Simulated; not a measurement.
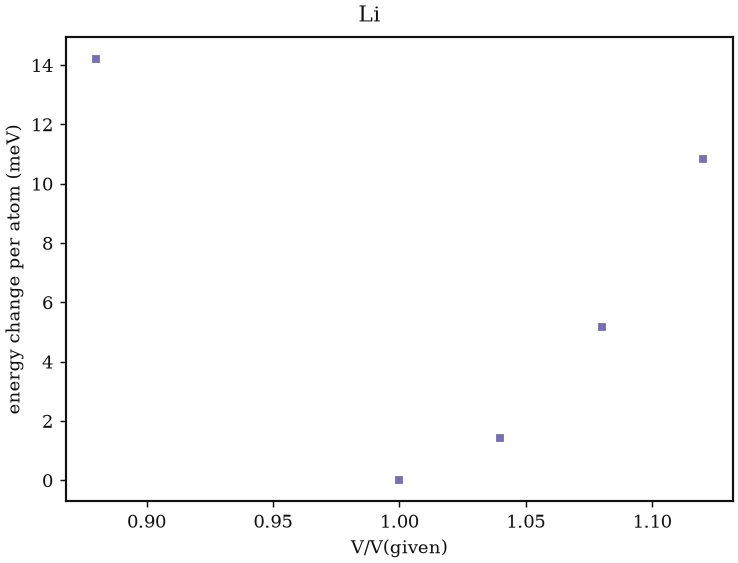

The plot gives the computed energy change per atom against V/V(given) for Li, space group Fm-3m (No. 225).

The given structure:
```yaml
crystal:
  lattice:
    - [0.00000, 2.19382, 2.19382]
    - [2.19382, 0.00000, 2.19382]
    - [2.19382, 2.19382, 0.00000]
  atoms:
    - { symbol: Li, position: [0.00000, 0.00000, 0.00000] }
```

How it was computed, with an electronic-structure code: plane-wave DFT, scalar-relativistic PAW made under PBE with cores redone for the functional, no dispersion; the given relaxed cell is scaled uniformly, energy at zero smearing counts from the unscaled cell, pressure at the given Fermi-Dirac smearing is positive in compression. Level: revPBE, no spin polarisation.

| setting | value |
| --- | --- |
| wave cutoff | 420 eV |
| smearing width | 0.1 eV |
| k mesh | 14×14×14 |

V(given) is 21.12 Å³/atom.

The points at V/V(given) 0.92 and 0.96 are left out of the plot. What values does the calculation give there?

| V/V(given) | energy change per atom (meV) |
| --- | --- |
| 0.92 | 5.82 |
| 0.96 | 1.29 |

Cost: 7 timed runs behind this (revPBE equation of state) needed 0.57 to 0.98 s of wall time each (median 0.69 s), on 2 threads of Intel Xeon Platinum 8375C (Ice Lake). The hosts were shared with other jobs. The program was a development build.
